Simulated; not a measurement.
# GaP: what the fields show

Input file:

```
crystal:
  lattice:
    - [6.208816962, 0.0, 0.0]
    - [0.0, 6.208816962, 0.0]
    - [0.0, 0.0, 6.208816962]
  atoms:
    - { symbol: Ga, position: [0.1125772554, 0.1125772554, 0.1125772554] }
    - { symbol: Ga, position: [0.8874227446, 0.8874227446, 0.8874227446] }
    - { symbol: Ga, position: [0.3874227446, 0.8874227446, 0.6125772554] }
    - { symbol: Ga, position: [0.6125772554, 0.1125772554, 0.3874227446] }
    - { symbol: Ga, position: [0.6125772554, 0.3874227446, 0.8874227446] }
    - { symbol: Ga, position: [0.3874227446, 0.6125772554, 0.1125772554] }
    - { symbol: Ga, position: [0.8874227446, 0.6125772554, 0.3874227446] }
    - { symbol: Ga, position: [0.1125772554, 0.3874227446, 0.6125772554] }
    - { symbol: P, position: [0.6036139925, 0.6036139925, 0.6036139925] }
    - { symbol: P, position: [0.3963860075, 0.3963860075, 0.3963860075] }
    - { symbol: P, position: [0.8963860075, 0.3963860075, 0.1036139925] }
    - { symbol: P, position: [0.1036139925, 0.6036139925, 0.8963860075] }
    - { symbol: P, position: [0.1036139925, 0.8963860075, 0.3963860075] }
    - { symbol: P, position: [0.8963860075, 0.1036139925, 0.6036139925] }
    - { symbol: P, position: [0.3963860075, 0.1036139925, 0.8963860075] }
    - { symbol: P, position: [0.6036139925, 0.8963860075, 0.1036139925] }
scf:
  occupations: { method: gaussian, width: 0.03 }
output:
  forces: true
  stress: true
  eigenvalues: true
  write_density: true
  write_potential: true
  elf: true
  volumetric_format: npy
hamiltonian:
  xc: pbesol
basis:
  ecutwfc: 500
kpoints:
  mp_grid: { grid: [6, 6, 6] }
relax:
  f_tol: 0.005
  max_steps: 60
  cell: { stress_tol: 0.05, p_target: 30.7 }
```

Command:

```sh
dft run input.yaml --threads 4 --pin off --max-ram 10240MiB --backend cpu --events-out ev --progress --plain --runs-dir out
```

Below, planes, directions and counts refer to the conventional cell (a = 6.13 Å, b = 6.13 Å, c = 6.13 Å, α = 90.00°, β = 90.00°, γ = 90.00°).

The fields are those of the relaxed geometry.

Space group Pa-3; a generated structure, not necessarily the stable one; computed pressure about 31 GPa in this cell.

Computed with an electronic-structure code, DFT PBEsol, scalar-relativistic, plane waves, PAW.

Core electrons are frozen (PAW), and the valence fields are smoothed inside the atomic spheres.

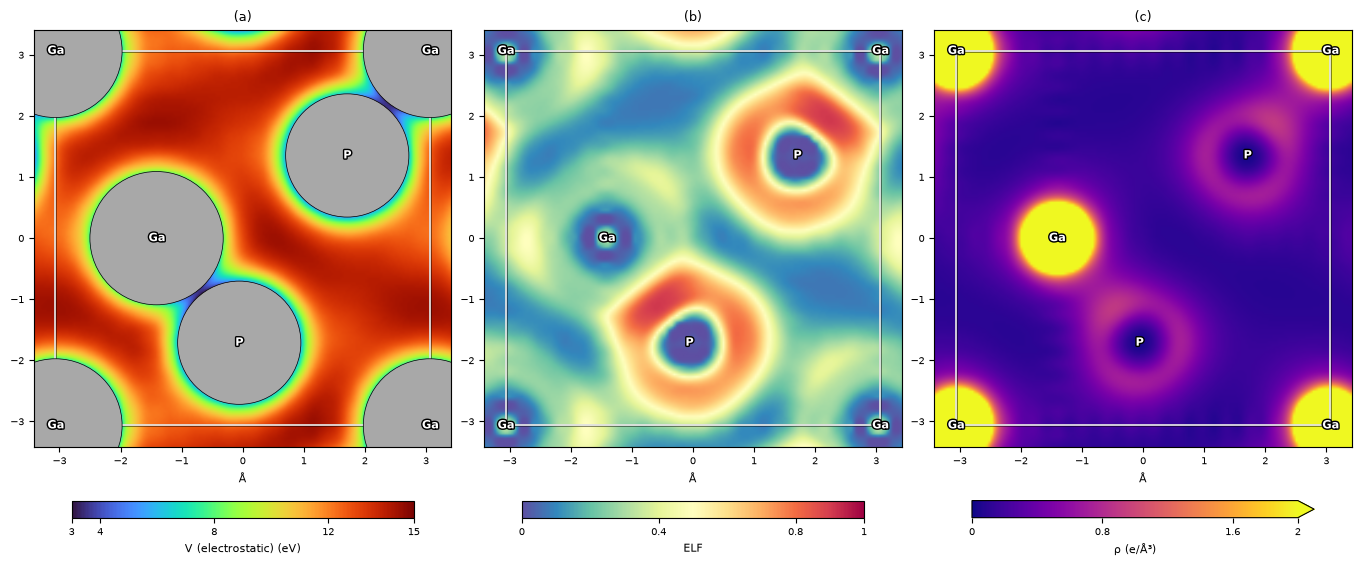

Figure 1. (a) electrostatic potential (local pseudopotential plus Hartree) felt by an electron; (b) electron localisation function; (c) valence pseudo-density on the (100) plane of the conventional cell. Grey discs cover the atomic cores in the potential map.

Q: What does the map show?

A: Atoms in the plane: Ga and P. Ga–P (2.18 Å): ρ at the midpoint is about 0.71 e/Å³; the ELF peaks at about 0.90 in the valence shell of P, 0.8 Å from its nucleus, and is about 0.75 at the midpoint. Between the atoms the lowest density in this plane is 0.08 e/Å³. Outside the cores the potential energy rises away from the atoms and is highest about 1.8 Å from the nearest atoms; its zero is arbitrary.

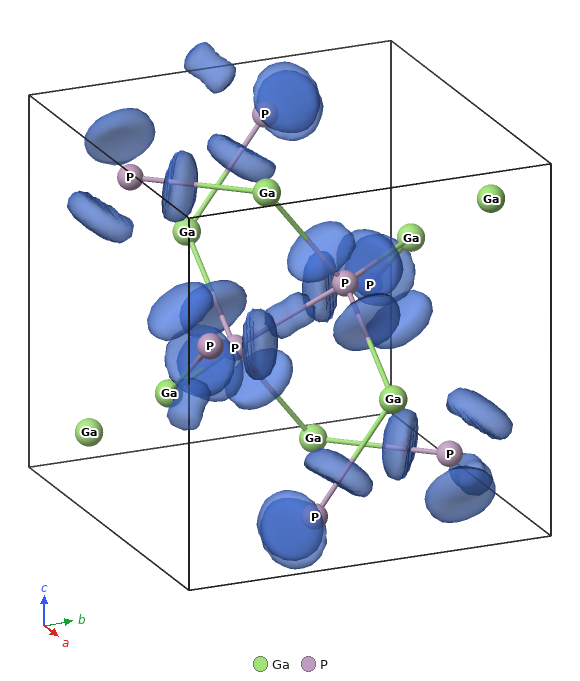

Figure 2. Isosurface of the electron localisation function at 0.8 (blue), seen at an oblique angle. Core shells and regions of very low density are left out. Sticks mark near contacts.

Q: Identify the bonds, lone pairs and shells in this picture.

A: The ELF exceeds this value in four regions between bonded P–P atoms and 24 lobes of the valence shell of P pointing towards Ga (polar bonds), counted in one cell of 16 atoms. Any copies at cell faces, edges or corners count once. Profiles from the grid: P–P (2.25 Å): the ELF peaks at about 0.85 between the atoms.

Q: Metal or insulator at this level of theory?

A: It has no gap at the Fermi level at this level of theory.

Cost: the PBEsol cell relaxation behind this (16 atoms in its input) took 2.1 min on 4 threads of Intel Xeon at 2.7 GHz, with a peak memory of 1.2 GiB. The host was shared with other jobs. The program was a development build.
